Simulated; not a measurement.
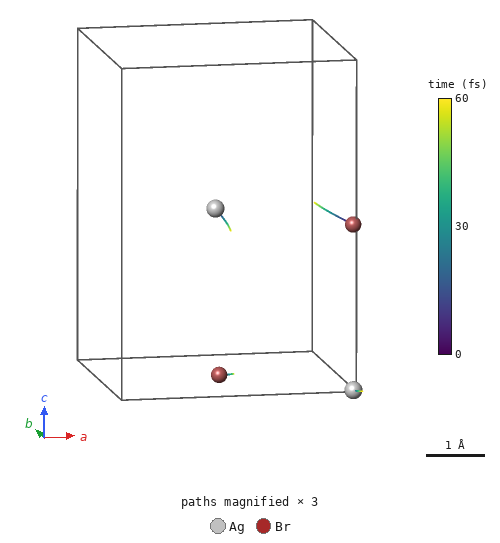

A Born-Oppenheimer molecular dynamics run of a 4-atom cell of AgBr, 60 fs long. Lines trace each atom's path, coloured by time; spheres stand at the starting positions. The excursions are magnified 3 times. Seen slightly off an axis in the simulation cell.

Level of theory: DFT, PAW plane waves, PBE. Set-up: plane-wave cutoff 420 eV; k-point mesh 4 × 4 × 3; Gaussian smearing 0.1 eV; Nosé-Hoover thermostat (NVT); set temperature 600 K; time step 1 fs.

Q: Describe the motion.

A: Root-mean-square distances from the starting positions over the second half, with the common drift of all atoms taken out: Br 0.17 Å, Ag 0.12 Å. The run lasts only 60 fs, too short to tell vibration from diffusion. The conserved quantity stays between 0 and 0.0025 meV per atom of its start. A straight-line fit has a slope that amounts to +0.0025 meV per atom over 60 fs (under 0.1 % of the mean kinetic energy), and the ripple about it is under 0.1 % of the kinetic energy's fluctuation. With a drift under 2 % and a ripple under 7 %, the integration is accurate.

The run took 53 s on 2 threads of Intel(R) Xeon(R) Platinum 8488C (Sapphire Rapids), with other jobs on the host, peak memory 0.45 GiB.
